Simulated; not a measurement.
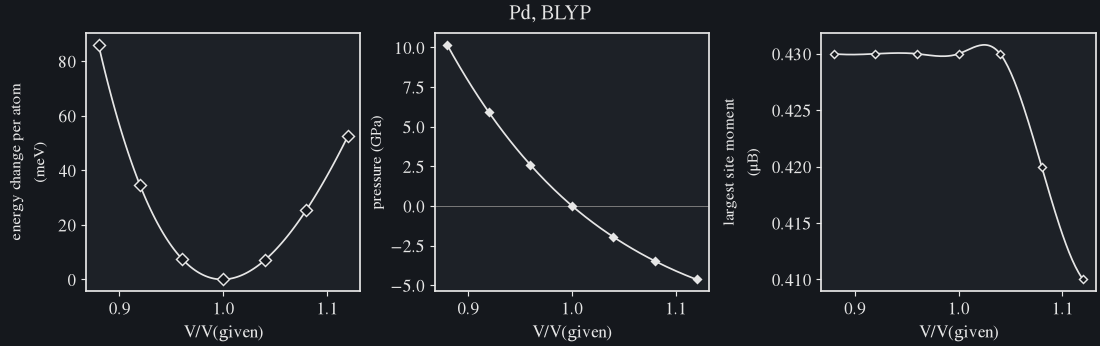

Caption: Energy change per atom, pressure and largest site moment against V/V(given) for Pd, space group Fd-3m (No. 227).

V(given) is 26.06 Å³/atom.

A third-order Birch–Murnaghan fit gives V0 = 26.03 Å³/atom, B0 = 56.6 GPa and B′ = 5.5. The energy change per atom is 85.98 meV at V/V(given) 0.88 and 52.53 meV at 1.12; the lowest computed point is at V/V(given) 1.00 (0.00 meV), and no other minimum shows. The pressure falls from 10.16 GPa at V/V(given) 0.88 to −4.63 GPa at 1.12, and changes sign near 1.00. The largest site moment falls from 0.43 μB at V/V(given) 0.88 to 0.41 μB at 1.12.

Computed with an electronic-structure code: plane-wave DFT, scalar-relativistic PAW made under PBE with cores redone for the functional, no dispersion; the given relaxed cell is scaled uniformly, energy at zero smearing counts from the unscaled cell, pressure at the given Fermi-Dirac smearing is positive in compression. Level: BLYP, spin-polarised. The state reached is ferromagnetic.

```csv
setting,value
wave cutoff,420 eV
smearing width,0.05 eV
k mesh,10×10×10
```

Cell as given: a = 4.193 Å, b = 4.193 Å, c = 4.193 Å, α = 60.00°, β = 60.00°, γ = 60.00°; 2 atoms.

Note: search for a lower magnetic state is off.

Timing: 7 timed runs behind this (BLYP equation of state; inputs of 2 atoms) took 3.1 to 4.4 s of wall time each (median 3.8 s), on 2 threads (processor not recorded). The program was a development build.
